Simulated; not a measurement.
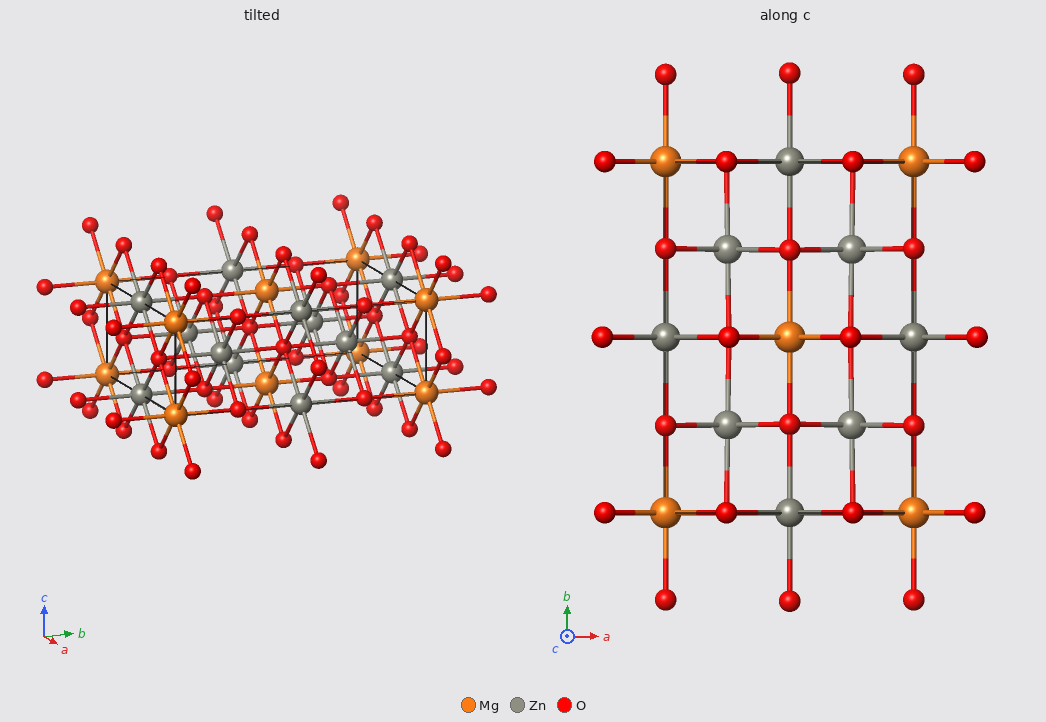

The figure gives a ball-and-stick picture of the atoms, viewed slightly off an axis and along the c axis. The edges of the conventional unit cell are marked. Some atoms of the next cells are drawn as well. Cell: a = 6.09 Å, b = 8.62 Å, c = 3.05 Å, α = 90.00°, β = 90.00°, γ = 90.00°.

The initial geometry was a structure type filled with these elements by a generator (whether the compound takes this form wasn't checked). Earlier steps of the study, as a rule a relaxation of our own, may have changed the cell and positions, so they can lie some per cent off the listed ones. It was the input of a calculation with the program.

> Describe the crystal.

Chemical formula MgZn3O4. The structure has Cmmm (No. 65) symmetry and a base-centred orthorhombic lattice. One cell contains 2 Mg, 6 Zn, 8 O, 16 atoms in all. Mg is coordinated by six O in an octahedral arrangement at about 2.1 Å. Each Zn atom is coordinated by six O in an octahedral arrangement at about 2.2 Å. O takes two kinds of site: 4h with four Zn and two Mg in an octahedral arrangement (about 2.2 Å to Zn, 2.1 Å to Mg); 4i with five Zn and one Mg in an octahedral arrangement (about 2.2 Å to Zn, 2.1 Å to Mg). The bonds build a three-dimensional framework.

Method used: unnamed code, DFT PBE, scalar-relativistic, plane waves, PAW. It ran with E_cut = 420 eV, k-points about 0.21 Å⁻¹ apart, Gaussian smearing of 0.02 eV, no spin polarisation.

> What is the electronic character?

A semiconductor at this level, with a gap of 1.19 eV, direct.

> Estimate the Bader charges.

Mg +1.73 e; Zn +1.25 e; O -1.41 to -1.33 e.

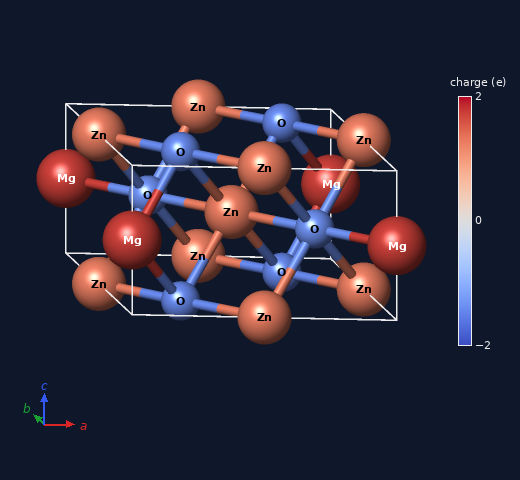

The atoms coloured by those charges. The run's cell of 8 atoms is drawn, so axes and origin can differ from the first picture.

> Is this the optimised geometry for these settings?

Yes. All forces vanish to within 0.01 eV/Å. The pressure is 0.0 GPa, close to zero.
